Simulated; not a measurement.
# Ni: a failed or faulty run and its cure

System: Ni (Pm-3m, 1 atom in the cell).
Method of run 1: DFT, LDA, plane waves, PAW, Ueff = 30 eV on Ni f.

Text and figures count atoms from 1; the logs count them from 0 in places.

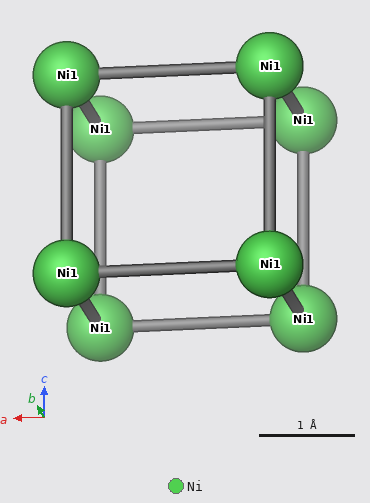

The structure (ball-and-stick view of the cell of the calculation, seen at an oblique angle; atoms are numbered from 1 in the order of the input). An atom can appear more than once, as a periodic image. Near neighbours in the periodic cell (some may lie outside the picture): Ni has 6 Ni at 2.17 Å.

## The input, run 1
```yaml
crystal:
  lattice:
    - [2.1667668981, 0.0, 0.0]
    - [0.0, 2.1667668981, 0.0]
    - [0.0, 0.0, 2.1667668981]
  atoms:
    - { symbol: Ni, position: [0.0, 0.0, 0.0], spin: 1.0 }
magnetization:
  spin_polarized: true
kpoints:
  mp_grid: { grid: [19, 19, 19] }
scf:
  occupations: { method: fermi_dirac, width: 0.1 }
  max_iter: 80
hamiltonian:
  xc: lda
  pseudopotentials: { kind: paw }
  hubbard: { sites: [{ species: Ni, l: f, u_eff: 30.0 }] }
output:
  forces: true
  stress: true
  eigenvalues: true
  populations: true
```

Launched with:
```bash
dft run input.yaml --threads 1 --pin off --max-ram 3072MiB --backend cpu --events-out ev --progress --plain --runs-dir out
```

Hardware: 1 thread of Arm Neoverse V2, 112 GiB of memory available, shared host.

## Output (run 1)
```
Error: inconsistent input (hamiltonian.hubbard.sites[].l, hamiltonian.hubbard.sites[].shell): the file of Ni doesn't list 4f, and it can't be added: PBE doesn't bind the shell 4f of the free atom, whose level lies at +1.11 eV. Type an atom or ion with it (hamiltonian.pseudopotentials.projection_atoms), take another file or name another shell
```

Q: What should be changed in this input?

A: The input was spoiled on purpose: a U on a shell that isn't there (`hamiltonian.hubbard`). The program refused the input: “inconsistent input (hamiltonian.hubbard.sites[].l, hamiltonian.hubbard.sites[].shell): the file of Ni doesn't list 4f, and it can't be added: PBE doesn't bind the shell 4f of the free atom, whose level lies at +1.11 eV …”

A run of the same system that converges differs from this input as follows (lines with − go, lines with + come):
```diff
-  max_iter: 80
-  hubbard: { sites: [{ species: Ni, l: f, u_eff: 30.0 }] }
```

## Output, shortened to warnings, some set-up lines, iterations and results (run 2)
```
Basis set: ecut = 420 eV, 203 PW (Γ)
Symmetry: 48 space group operations
k-points: 220 of 6859
Initial density: superposition of atomic densities (chi_scale 0.1, normalization cell)
[...]
SCF iter   1: F=—  HF=-5771.148081 eV  |F-HF|=—  |Δ(HF+E_count)|=         —  Δρ=9.09e-2 (↑9.09e-2 ↓4.24e-2)  dr2=8.89e-1  dr2_m=8.43e-2  M=0.723 μB ∫|m|=0.731 μB  β_m=0.30  …
SCF iter   2: F=—  HF=-5771.083722 eV  |F-HF|=—  |Δ(HF+E_count)|=   6.44e-2  Δρ=4.72e-2 (↑2.56e-2 ↓4.72e-2)  dr2=3.80e-2  dr2_m=1.10e-1  M=0.629 μB ∫|m|=0.637 μB  β_m=0.30  …
SCF iter   3: F=—  HF=-5771.561079 eV  |F-HF|=—  |Δ(HF+E_count)|=   4.77e-1  Δρ=4.71e-2 (↑2.52e-2 ↓4.71e-2)  dr2=3.66e-2  dr2_m=1.15e-1  M=0.567 μB ∫|m|=0.575 μB  β_m=0.23  …
SCF iter   4: F=—  HF=-5771.904452 eV  |F-HF|=—  |Δ(HF+E_count)|=   3.43e-1  Δρ=4.02e-2 (↑2.36e-2 ↓4.02e-2)  dr2=2.20e-2  dr2_m=9.10e-2  M=0.514 μB ∫|m|=0.523 μB  β_m=0.34  …
SCF iter   5: F=—  HF=-5772.259479 eV  |F-HF|=—  |Δ(HF+E_count)|=   3.55e-1  Δρ=2.32e-2 (↑2.32e-2 ↓1.08e-2)  dr2=1.46e-2  dr2_m=2.42e-2  M=0.428 μB ∫|m|=0.436 μB  β_m=0.88  …
[... 11 lines ...]
SCF 1 converged in 16 iterations: F = -5772.511065 eV  dr2 = 2.69e-11
SCF iter   1: F=—  HF=-5772.511065 eV  |F-HF|=—  |Δ(HF+E_count)|=         —  Δρ=5.75e-7 (↑1.17e-7 ↓5.75e-7)  dr2=2.71e-11  dr2_m=5.52e-12  M=-0.123 μB ∫|m|=0.126 μB  …
SCF iter   2: F=—  HF=-5772.511065 eV  |F-HF|=—  |Δ(HF+E_count)|=   7.03e-7  Δρ=5.25e-5 (↑2.87e-5 ↓5.25e-5)  dr2=1.68e-8  dr2_m=1.33e-7  M=-0.133 μB ∫|m|=0.137 μB  …
SCF iter   3: F=—  HF=-5772.511065 eV  |F-HF|=—  |Δ(HF+E_count)|=   6.87e-7  Δρ=1.12e-5 (↑1.12e-5 ↓2.95e-6)  dr2=4.50e-9  dr2_m=3.97e-9  M=-0.125 μB ∫|m|=0.128 μB  …
SCF iter   4: F=-5772.511065 eV  HF=-5772.511065 eV  |F-HF|=9.09e-13  |Δ(HF+E_count)|=   1.59e-8  Δρ=2.86e-7 (↑7.17e-8 ↓2.86e-7)  dr2=1.60e-12  dr2_m=2.51e-12  M=-0.123 μB …
an SCF along what the orbitals of the run's state read of its open shells (or to have them read: on a GPU, or by another smearing), with the run's symmetry operations kept, reached no lower state that the run goes on to. This is no proof of a minimum
at 1 of the mixer's solves, the last at iteration 11, it left a direction of its history that read negative out of its fit and stepped the other way along it
SCF converged after 16 iterations
Magnetization: -0.1228 μB (8.9386 up, 9.0614 down)
Absolute magnetization: 0.1264 μB (∫|ρ↑−ρ↓|, with the PAW one-centre terms)
Spin contamination: 0.0003 ħ² per cell (⟨S²⟩ above its minimum at these occupations)
Per-site moments (μB) at R_I (Å): [(-0.12309836860437828, 0.8937913454662502)]
Free energy (F): -5772.511065 eV
Harris-Foulkes:  -5772.511065 eV  (|F-HF|=2.18e-11)
Internal energy: -5772.450224 eV  (E = F + TS)
E sigma→0 (E₀):  -5772.480645 eV
Entropy (-TS):   -0.060841 eV (-60.841 meV/atom)
Fermi energy:    19.324794 eV
--- Per-component energies (eV) ---
  E_band       = -262.677682
  E_kinetic    = 287.486881
  E_local      = -3441.394493  (includes V_loc(G=0)·N_el)
  E_nonlocal   = 641.650189
  E_hartree    = 1444.628575
  E_xc         = -85.591675
  E_vxc        = -110.823928  (∫ρ·V_xc dr)
  E_paw        = -1565.028132  (= ΣΔE_a)
  E_vpaw       = -528.853594  (= ΣTr[D̂ρ^β])
  E_aug_tail   = 0.000511  (compensation charges beyond the density's cutoff)
  E_ewald      = -3054.636201
  E_core_change = 0.434120  (= ΣΔE_core)
  E_smearing   = -0.060841  (= −TS)
  E_closure    = 0.000000  (closes the sum)
  Σ components = -5772.511065   (vs F -5772.511065, Δ=0.00e0)
--- Forces (eV/Å), atoms counted from 1 ---
  atom   1  Ni     0.00000000    -0.00000000    -0.00000000
  max |Σ_I F_I| component: 3.94e-31 eV/Å
--- Stress (GPa, compression-positive) ---
       31.704070       0.000000       0.000000
        0.000000      31.704070       0.000000
        0.000000       0.000000      31.704070
  P = ⅓ Tr σ = 31.7041 GPa (317.041 kbar)
--- Löwdin populations: 1 site ---
  site symbol       q [e]    m [muB]
     0     Ni     17.8022    -0.1241
  spilling = 0.010987 (of n_electrons = 18.000000)
```

## The two runs side by side

| quantity | run 1 | run 2 |
| --- | --- | --- |
| outcome | refused | converged |
| free energy per atom (eV) | – | −5772.5111 |
| net moment of the cell (μB) | – | −0.12 |
| absolute moment of the cell (μB) | – | 0.13 |
| pressure (GPa) | – | 31.70 |
| volume per atom (Å³) | – | 10.17 |
| largest force (eV/Å) | – | 0.000 |
| irreducible k-points | – | 220 |
| plane waves at Γ | – | 203 |

Notes on run 2: The cell is under a pressure of 32 GPa at this level, so it is not at its volume of zero pressure.
